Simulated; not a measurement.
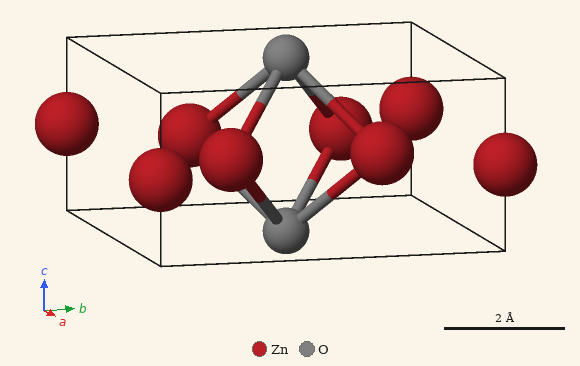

Starting structure of solid Zn$_{5}$O (a generated structure, set up in P4/mmm) (coarse preliminary run). A ball-and-stick model of the cell of the calculation, seen slightly off an axis.

Level of theory: DFT PBE, scalar-relativistic, plane waves, PAW.

Input
```yaml
crystal:
  lattice:
    - [5.9941773622, 0.0, 0.0]
    - [0.0, 5.9941773622, 0.0]
    - [0.0, 0.0, 2.9448749098]
  atoms:
    - { symbol: Zn, position: [0.2806373505, 0.2806373505, 0.5] }
    - { symbol: Zn, position: [0.7193626495, 0.7193626495, 0.5] }
    - { symbol: Zn, position: [0.2806373505, 0.7193626495, 0.5] }
    - { symbol: Zn, position: [0.7193626495, 0.2806373505, 0.5] }
    - { symbol: Zn, position: [0.0, 0.0, 0.5] }
    - { symbol: O, position: [0.5, 0.5, 0.0] }
basis:
  ecutwfc: 420
kpoints:
  mp_grid: { grid: [4, 4, 6] }
hamiltonian:
  xc: pbe
scf:
  occupations: { method: gaussian, width: 0.1 }
  lower_state_search: "off"
output:
  forces: true
  stress: true
  eigenvalues: true
relax:
  adjacent_minimum: "off"
  f_tol: 0.04
  max_steps: 70
  cell: { stress_tol: 0.4 }
```

Launched with:
```bash
dft run input.yaml --threads 1 --pin off --max-ram 2560MiB --backend cpu --events-out ev --progress --plain --runs-dir out
```

**Predict the outcome.**

After 2 accepted moves (4 points after the start) the energy has fallen by 43.0 meV per cell of the calculation. Largest force component: 0.057 eV/Å at the start, 0.0077 eV/Å at the end. The pressure goes from 0.34 to 0.04 GPa. The line search rejected the trial step at point 2 of the run, counted from 0. The SCF was repeated once at an unchanged geometry on a basis and grid sized afresh for the cell, which shifted the energy by 0.6 meV per cell of the calculation at most. The atoms keep their places relative to the cell (all moves are under 0.005 Å). The drawn cell changes as follows: a = b 5.994 → 6.102 Å (+1.8 %), c 2.945 → 2.834 Å (−3.8 %); the volume changes by −0.3 %. Among the contacts that change: Zn1–Zn5 2.379 → 2.421 Å, Zn1–O6 2.372 → 2.366 Å. Among the angles between lasting bonds that change: O6–Zn2–O6 76.7° → 73.6°. The space group stays P4/mmm (No. 123). Cost: 83 s on 1 thread of Intel(R) Xeon(R) Processor @ 2.50GHz (Skylake/Cascade Lake), with other jobs on the host, peak memory 0.44 GiB.

Step by step:

```tsv
step	E − E(0), meV/atom	largest force component, eV/Å	pressure, GPa	volume, Å³/atom	note
0	0.00	0.0572	0.34	17.635	
1	-4.40	0.0438	0.41	17.531	
2	-3.85	0.1061	-0.09	17.593	rejected
3	-7.06	0.0074	0.03	17.590	
4	-7.16	0.0077	0.04	17.590	same geometry, new basis
```

The structure at the end:

```
CELL_PARAMETERS angstrom
6.10226 0.00000 0.00000
0.00000 6.10226 0.00000
0.00000 0.00000 2.83416
ATOMIC_POSITIONS crystal
Zn 0.28049 0.28049 0.50000
Zn 0.71951 0.71951 0.50000
Zn 0.28049 0.71951 0.50000
Zn 0.71951 0.28049 0.50000
Zn 0.00000 0.00000 0.50000
O 0.50000 0.50000 0.00000
```

After the run, drawn alike:

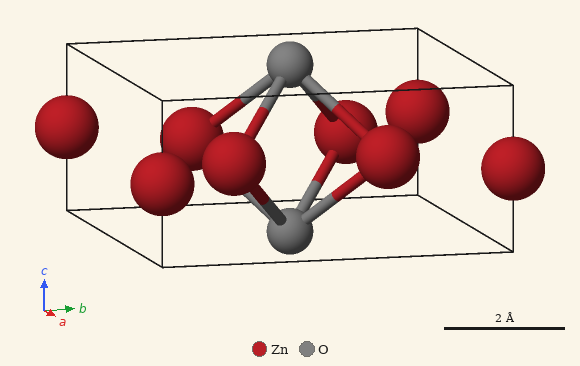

Limits of the set-up: without a dispersion correction the spacing of layers or molecules that only dispersion holds together is unreliable.
